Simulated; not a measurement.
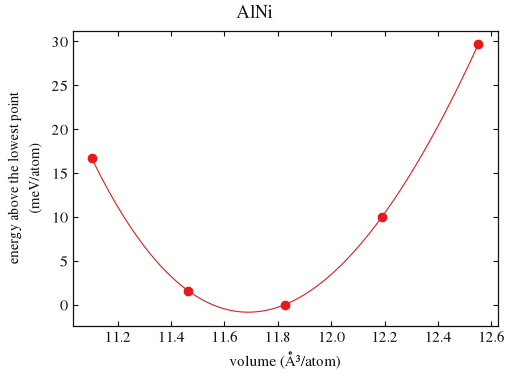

The figure shows the energy above the lowest point against volume for AlNi, space group Pm-3m (No. 221) (one of a set of cubic test structures, which need not be the stable phase).

Calculation (development build): equation of state of a cubic crystal from periodic Kohn-Sham density functional theory without spin, third-order Birch-Murnaghan fit to the free energies; pressure corrected for the finite basis. Level: HSE06.

structure type CsCl; atoms in cell 2; space group number 221; lattice centring simple cubic; k mesh 4×4×4; occupation method Fermi–Dirac; occupation width 0.1 eV; wave cutoff 920 eV; datasets hand-made PAW; density tolerance 1e-10 eV; bands 19; density cutoff ratio 4; search for lower states default; exchange singularity regularized.

Give the fitted equation-of-state parameters.

A third-order Birch–Murnaghan fit gives V0 = 11.69 Å³/atom, B0 = 175 GPa and B′ = 4.3.

Keep in mind: coarse k-mesh, values are not converged in k; run without spin, though Ni often carries a moment.
